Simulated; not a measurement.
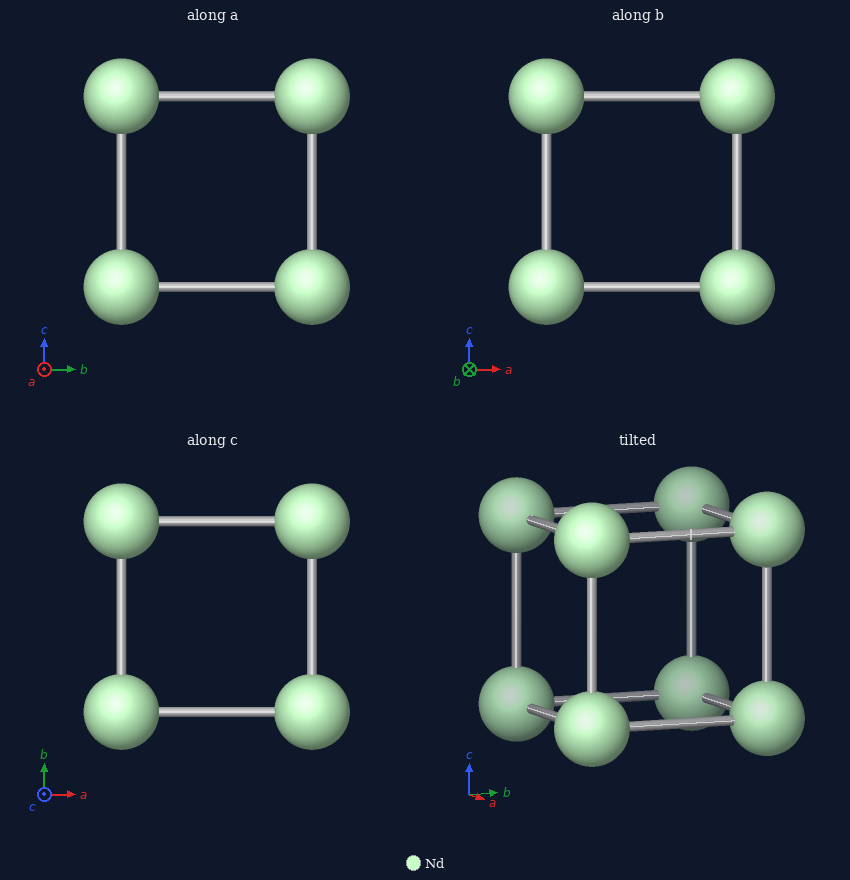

Crystal structure, ball-and-stick style, seen along the a axis, along the b axis, along the c axis and slightly off an axis. The lines enclose the conventional unit cell; boundary atoms appear with their images.

Lattice parameters: a = 3.1764 Å, b = 3.1764 Å, c = 3.1764 Å, α = 90.000°, β = 90.000°, γ = 90.000°.

Put the structure into a CIF in P1 with every atom of the cell.

Answer.
```cif
data_structure
_symmetry_space_group_name_H-M 'P 1'
_symmetry_Int_Tables_number 1
_cell_length_a 3.1764
_cell_length_b 3.1764
_cell_length_c 3.1764
_cell_angle_alpha 90.000
_cell_angle_beta 90.000
_cell_angle_gamma 90.000
_cell_volume 32.05
loop_
_atom_site_label
_atom_site_type_symbol
_atom_site_fract_x
_atom_site_fract_y
_atom_site_fract_z
_atom_site_occupancy
Nd1 Nd 0.0000 0.0000 0.0000 1
```

Origin of the cell: a structure type filled with this element by a generator (whether the element takes this form wasn't checked). The cell was then strained or its atoms displaced on purpose. A calculation with the program used it as input.

Timing: the run behind this needed 53 s of wall time on one thread (processor not recorded). The program was a development build.
